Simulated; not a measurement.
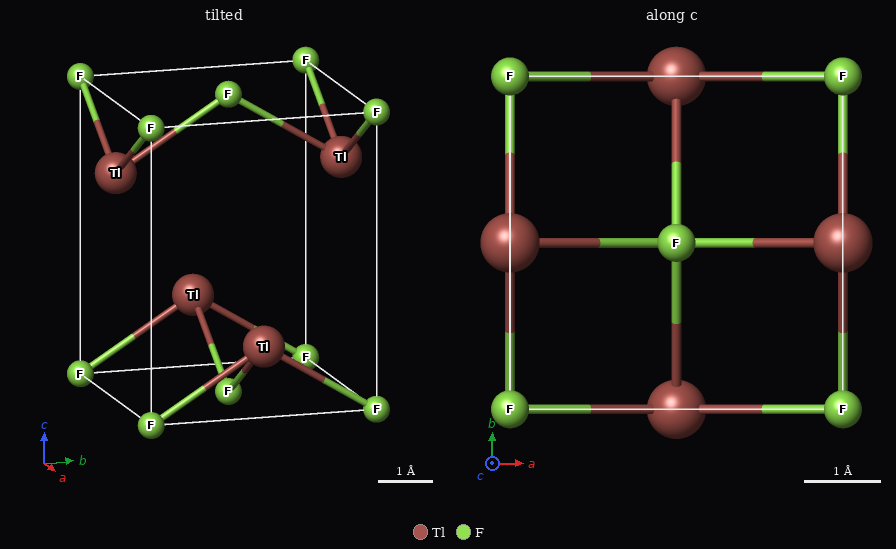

A ball-and-stick rendering, viewed slightly off an axis and along the c axis. The conventional unit cell is outlined; an atom on or near a face, edge or corner is repeated at each equivalent position. Cell: a = 4.40 Å, b = 4.40 Å, c = 5.68 Å, α = 90.00°, β = 90.00°, γ = 90.00°.

The model was built from a structure type filled with these elements by a generator (whether the compound takes this form wasn't checked). Earlier steps of the study may have refined or changed the cell and positions. It was the input of a calculation with the program.

**State composition, symmetry and coordination.**

Its composition is TlF. Its lattice is primitive tetragonal, its space group P4/nmm (No. 129). Cell content 2 Tl, 2 F; Z = 2. Coordination numbers (contacts within bonding distance): Tl 4 and F 4.

Run with DFT PBEsol, scalar-relativistic, plane waves, PAW and these settings: E_cut = 420 eV, k-points on a 6×6×4 grid, Gaussian smearing of 0.02 eV, no spin polarisation.

**Classify it as metallic or gapped, with the value.**

An insulator at this level, with a gap of 3.15 eV, indirect.

**How are the electrons shared out in a Bader analysis?**

Tl +0.77 e; F -0.77 e.

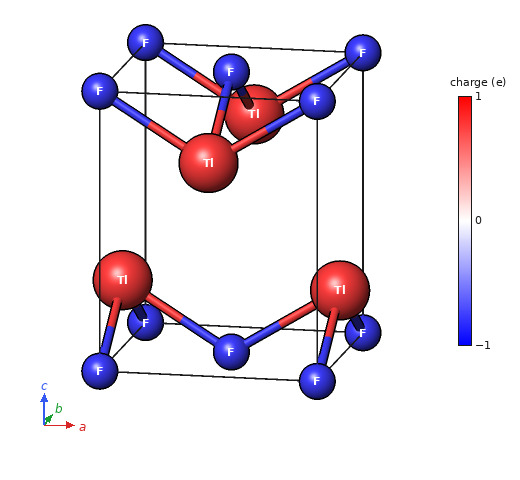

The atoms coloured by those charges. The run's cell of 4 atoms is drawn.

**Is this an equilibrium geometry for the method given?**

No. The largest force is 0.28 eV/Å, on Tl. The pressure is -2.0 GPa, so the cell would contract.

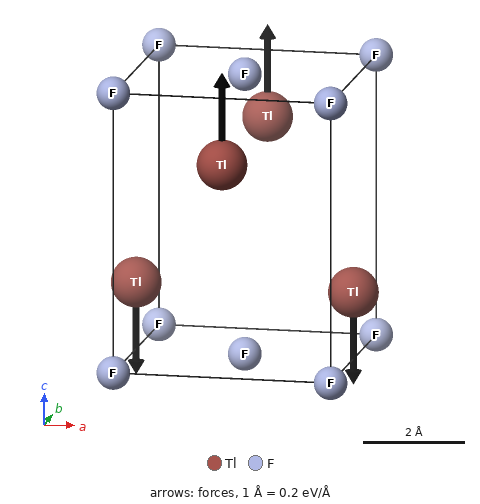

The forces as arrows. The run's cell of 4 atoms is drawn.

The PBEsol single point behind this (4 atoms in its input) needed 67 s of wall time on one thread of Arm Neoverse N1, with a peak memory of 0.53 GiB. Launch command: `dft run input.yaml --threads 1 --pin off --max-ram 2048MiB --backend cpu --events-out ev --progress --plain --runs-dir out`. The host was shared, so the time is rough. The program was a development build.
